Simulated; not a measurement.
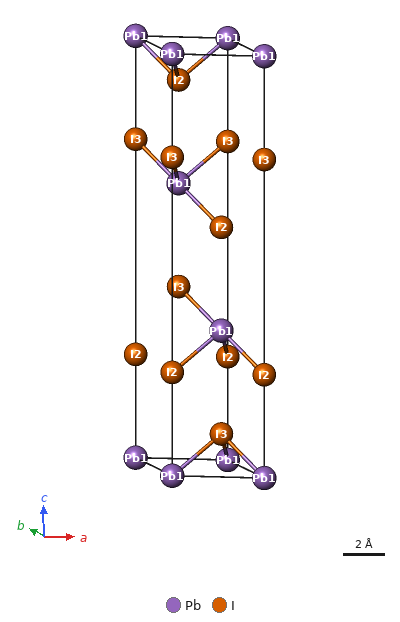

Fig. 1: The structure (ball-and-stick view of the cell 3 times as large as that of the calculation, set on its symmetry axes, seen slightly off an axis; atoms are numbered from 1 in the order of the input).

Run report: PbI$_{2}$, GW calculation

System: PbI$_{2}$ (R-3m, 3 atoms in the cell).
Method: DFT, PBE, plane waves, PAW, no spin polarisation.

The structure was built on a prototype by a generator. Some settings of this run were made unusual or wrong on purpose. The geometry comes from this level: r2scan-rvv10. Figures and captions count atoms from 1; the log counts them from 0 in places.

What the program printed
```
Engine: dft, aarch64-unknown-linux-gnu
Pseudopotentials: kind: paw
Pseudopotential: Pb, paw, valence charge 14, recommended cutoff 420 eV (normal), Pb.paw
Pseudopotential: I, paw, valence charge 17, recommended cutoff 420 eV (normal), I.paw
Functional definition: PBE
  parameter kappa = 0.804
  parameter beta = 0.06672455060314922
  exchange = pbe_x(kappa = kappa, mu = beta*pi^2/3)
  correlation = pbe_c(beta = beta)
Crystal: 3 atoms, lattice volume = 127.703 Å³
Basis set: ecut = 420 eV, 2519 PW (Γ)
Bands: 29, of which v1, the nominal top of the filled ones, is band 24 counted from 1 (23 counted from 0)
Symmetry: 12 space group operations
Space group: R-3m (ITA 166), of the structure as read, at distance tolerance 5.0e-5 Å
k-points: 4 of 8
Non-local potential: Pb, projectors of the file, l = 0: 2, l = 1: 2, l = 2: 2, l = 3: 2
Non-local potential: I, projectors of the file, l = 0: 2, l = 1: 2, l = 2: 2, l = 3: 2
PAW form: soft (Blöchl's): semilocal exchange-correlation on the pseudo side does not see the compensation charge
PAW one-centre angular grid: Pb, 590 points (default); XC on 64 Gauss nodes
PAW one-centre angular grid: I, 590 points (default); XC on 64 Gauss nodes
Initial density: superposition of atomic densities (neutral atoms: chi_scale 0, normalization atom), corrected by the library's trained network
Initial wavefunctions: pseudopotential atomic-orbital guess
Functional: x = pbe(κ = 0.804, μ = 0.2195149727645171), c = pbe(β = 0.06672455060314922)
SCF iter   1: F=—  HF=-26933.940134 eV  |F-HF|=—  |Δ(HF+E_count)|=         —  Δρ=1.98e-3  dr2=1.11e-2  ethr=1.77e-3  ⟨swp⟩=5.0  Hψ=431  notcnv=0  defer=9
preconditioner: auto → Resta (q_TF=auto, 2.318 Å⁻¹)  ε∞=2.7  [insulator: Δε(μ)=2.241 eV  Ē_g=13.336 eV  n_scr=28 (ndim 8)  ℏωp=17.4 eV  f_vac=0.127  ε∞_Penn≈2.7]
SCF iter   2: F=—  HF=-26933.935654 eV  |F-HF|=—  |Δ(HF+E_count)|=   4.48e-3  Δρ=9.56e-4  dr2=2.04e-3  ethr=2.31e-5  ⟨swp⟩=3.0  Hψ=258  notcnv=0  defer=11
SCF iter   3: F=—  HF=-26933.935370 eV  |F-HF|=—  |Δ(HF+E_count)|=   2.84e-4  Δρ=3.62e-4  dr2=2.70e-4  ethr=4.25e-6  ⟨swp⟩=3.0  Hψ=218  notcnv=0  defer=10
SCF iter   4: F=—  HF=-26933.935409 eV  |F-HF|=—  |Δ(HF+E_count)|=   3.91e-5  Δρ=1.34e-4  dr2=2.56e-5  ethr=5.63e-7  ⟨swp⟩=2.0  Hψ=142  notcnv=0  defer=10
SCF iter   5: F=—  HF=-26933.935432 eV  |F-HF|=—  |Δ(HF+E_count)|=   2.27e-5  Δρ=3.97e-5  dr2=3.53e-6  ethr=5.33e-8  ⟨swp⟩=2.5  Hψ=188  notcnv=0  defer=8
SCF iter   6: F=—  HF=-26933.935436 eV  |F-HF|=—  |Δ(HF+E_count)|=   3.92e-6  Δρ=1.14e-5  dr2=2.19e-7  ethr=7.36e-9  ⟨swp⟩=3.0  Hψ=221  notcnv=0  defer=8
SCF iter   7: F=-26933.935436 eV  HF=-26933.935436 eV  |F-HF|=1.69e-8  |Δ(HF+E_count)|=   3.61e-7  Δρ=2.58e-6  dr2=8.32e-9  ethr=2.08e-10  ⟨swp⟩=11.0  Hψ=553  notcnv=0
SCF 1 converged in 7 iterations: F = -26933.935436 eV  dr2 = 8.32e-9
  greatest PAW one-centre occupation: 0.999 electrons in one spin orbital (limit 2), on the I atom at site 1 (counted from 0), in its partial waves of l = 2
```

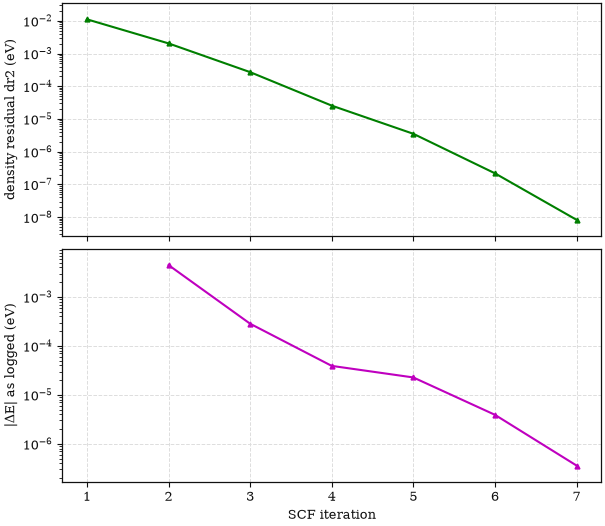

Fig. 2: Convergence of the self-consistent field: density residual dr2 and size of the energy change against the SCF iteration. The residual falls at every step.

```
NSCF: frozen V_eff on 4 k-points
G₀W₀ screening: q 1/4
G₀W₀ screening: q 2/4
G₀W₀ screening: q 3/4
G₀W₀ screening: q 4/4
G₀W₀ self-energy: k 1/4
G₀W₀ self-energy: k 2/4
G₀W₀ self-energy: k 3/4
G₀W₀ self-energy: k 4/4
NSCF: frozen V_eff on 1 k-points
NSCF: frozen V_eff on 1 k-points
NSCF: frozen V_eff on 1 k-points
SCF converged after 7 iterations
Free energy (F): -26933.935436 eV
Harris-Foulkes:  -26933.935436 eV  (|F-HF|=1.69e-8)
Internal energy: -26933.935436 eV  (E = F + TS)
E sigma→0 (E₀):  -26933.935436 eV
Fermi energy:    5.019411 eV
--- Per-component energies (eV) ---
  E_band       = -877.628850
  E_kinetic    = 664.518165
  E_local      = -5550.527643  (includes V_loc(G=0)·N_el)
  E_nonlocal   = 168.393336
  E_hartree    = 2696.285761
  E_xc         = -477.105006
  E_vxc        = -389.549341  (∫ρ·V_xc dr)
  E_paw        = -20035.320924  (= ΣΔE_a)
  E_vpaw       = -1163.035471  (= ΣTr[D̂ρ^β])
  E_aug_tail   = 0.000038  (compensation charges beyond the density's cutoff)
  E_ewald      = -4400.179164
  E_smearing   = -0.000000  (= −TS)
  E_closure    = -0.000000  (closes the sum)
  Σ components = -26933.935436   (vs F -26933.935436, Δ=0.00e0)
--- Band table (eV) ---
  k-point 0: bands = ["-38.8315", "-38.8315", "-38.8291", "-38.8291", "-38.8288", "-38.8288", "-38.8203", "-38.8203", "-38.8203", "-38.8203", "-11.2571", "-11.2543", "-11.2543", "-11.2377", "-11.2377", "-7.1463", "-6.4324", "-1.9735", "3.8223", "4.0293", "4.0293", "4.1047", "4.1047", "4.2068", "7.4336", "8.1858", "8.1858", "11.2411", "12.3917"]
  k-point 1: bands = ["-38.8314", "-38.8314", "-38.8290", "-38.8290", "-38.8289", "-38.8288", "-38.8203", "-38.8203", "-38.8201", "-38.8201", "-11.2939", "-11.2547", "-11.2504", "-11.2356", "-11.2193", "-6.4384", "-6.3754", "-2.4432", "1.9755", "2.7694", "3.1725", "3.3903", "3.8864", "4.4949", "8.0551", "9.0185", "9.2658", "10.9277", "12.7482"]
  k-point 2: bands = ["-38.8314", "-38.8314", "-38.8291", "-38.8291", "-38.8289", "-38.8287", "-38.8203", "-38.8203", "-38.8201", "-38.8201", "-11.2939", "-11.2547", "-11.2504", "-11.2356", "-11.2194", "-6.5052", "-6.2982", "-2.4833", "1.6915", "2.9684", "3.1728", "3.7608", "4.2303", "4.3170", "7.7483", "8.6105", "9.0689", "10.0889", "12.3656"]
  k-point 3: bands = ["-38.8315", "-38.8315", "-38.8290", "-38.8290", "-38.8289", "-38.8289", "-38.8203", "-38.8203", "-38.8203", "-38.8203", "-11.2571", "-11.2543", "-11.2543", "-11.2377", "-11.2377", "-6.9853", "-6.6496", "-1.8135", "3.1079", "3.8657", "3.8657", "4.2765", "4.2765", "5.0194", "7.2141", "8.2228", "8.2228", "11.2825", "12.7213"]
--- G₀W₀: contour deformation, 6 samples at zero and on the imaginary axis and 1 off it, 8 q-points, 30 empty bands' worth ---
  eigenvalues of the whole cell's RPA ε∞ on this k-mesh (on a slab, of 1 + 4πα/V) = 6.0431, 8.9570, 8.9570; static W/v taken at q = 0 is 0.112187
  gw.qp_kpoints: band_edges: 4 of 4 stored k-points solved, in 1 pass; an edge of the gap read off the rows below is read off those points alone
    ik  band        ε_KS         Σx   Σc(E_QP)       V_xc       Z   E_QP_lin       E_QP  E_QP is
     0    24      4.2068   -17.2201     2.6884   -14.4538  0.7778     4.1288     4.1290  root
     0    25      7.4336    -7.2254    -3.0663   -11.1161  0.7995     8.2697     8.2578  root
     1    24      4.4949   -16.8862     2.3707   -14.4714  0.7898     4.4508     4.4508  root
     1    25      8.0551    -7.4138    -2.9945   -11.2737  0.8003     8.9338     8.9204  root
     2    24      4.3170   -17.4837     2.6652   -14.6644  0.7824     4.1623     4.1627  root
     2    25      7.7483    -7.5554    -2.9253   -11.2916  0.8028     8.5698     8.5592  root
     3    24      5.0194   -17.6176     2.3700   -15.3770  0.7939     5.1485     5.1488  root
     3    25      7.2141    -7.0817    -3.1296   -11.0520  0.8022     8.0669     8.0548  root
```

This output came from the following input.

The input
```yaml
crystal:
  lattice:
    - [2.2816538939, 1.3173134899, 7.0812613094]
    - [-2.2816538939, 1.3173134899, 7.0812613094]
    - [0.0, -2.6346269797, 7.0812613094]
  atoms:
    - { symbol: Pb, position: [0.0, 0.0, 0.0] }
    - { symbol: I, position: [0.2449062256, 0.2449062256, 0.2449062256] }
    - { symbol: I, position: [0.7550937744, 0.7550937744, 0.7550937744] }
kpoints:
  mp_grid: { grid: [2, 2, 2] }
hamiltonian:
  xc: pbe
scf:
  occupations: { method: fixed }
gw:
  n_empty_bands: 30
  ecut_chi: 10
  qp_bands: [v1, c1]
  qp_kpoints: band_edges
  screening: { model: contour_deformation }
```

Launch command:
```bash
dft run input.yaml --threads 4 --pin off --max-ram 3686MiB --backend cpu --events-out ev --progress --plain --runs-dir out
```

What the run reported

- outcome: converged
- space group (tolerance 0.01 Å): R-3m (166)
- electrons treated: 48
- free energy: −26933.9354 eV
- Fermi energy: 5.019 eV
- gap on the k-point mesh: 2.19 eV
- quasiparticle gap on the mesh: 2.91 eV
- hardware: 4 threads of Arm Neoverse V1, 24 GiB of memory available, shared host
- wall time: 2.2 s (CPU time 7.2 s)
- peak memory: 0.41 GiB

Diagnosis

Some settings of this run were drawn to be unusual or wrong. It converged; results that depend on the unusual settings are not reference values. The GW levels are not extrapolated in basis or mesh.
